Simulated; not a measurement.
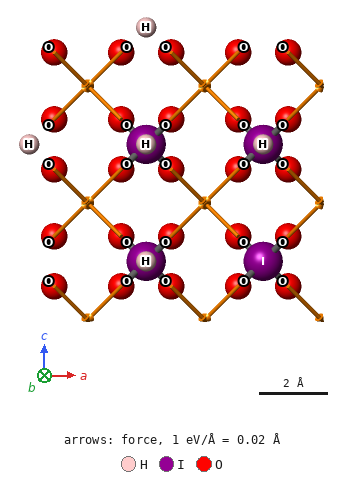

Starting geometry of solid HIO$_{4}$ (built on the KBH4-216 type type) with the computed forces as orange arrows. A ball-and-stick model of the atoms within 5.0 Å of the atom that moves most (axes of the conventional cell (4 times the calculation's cell)), seen along the b axis. Lengths and directions refer to the drawn axes.

Computed with DFT, PBEsol, plane waves, PAW. Settings: plane-wave cutoff 420 eV; k-point mesh 6 × 6 × 6; occupations fermi dirac; smearing width 0.03 eV; no spin polarisation; cell and atoms relaxed; force threshold 0.01 eV/Å; at most 120 steps.

> Is this structure relaxed? If not, where do the atoms go?

It isn't relaxed: the largest force vector, on O atoms, is 91.70 eV/Å. The atoms end up moving mostly along the starting forces (cosine between the two patterns 1.00). After 13 accepted moves (16 points after the start) the energy has fallen by 9510 meV per atom. Largest force component: 53 eV/Å at the start, 0.00041 eV/Å at the end. Pressure: 303.30 GPa at the start and 0.03 GPa at the end. At 3 points the geometry stayed and the basis and grid were re-selected for the new cell (energy shift of 59.7 meV per atom at most each time). The largest moves relative to the cell, 0.31 Å, are those of O atoms. I and H stay in place. The drawn cell changes as follows: a = b = c 6.935 → 8.005 Å (+15.4 %); the volume changes by +53.8 %. Some distances before and after: I–O 1.284 → 1.796 Å. The space group stays F-43m (No. 216). The run took 19 s on 2 threads of Intel(R) Xeon(R) 6975P-C (Granite Rapids), on a shared host, peak memory 0.46 GiB.
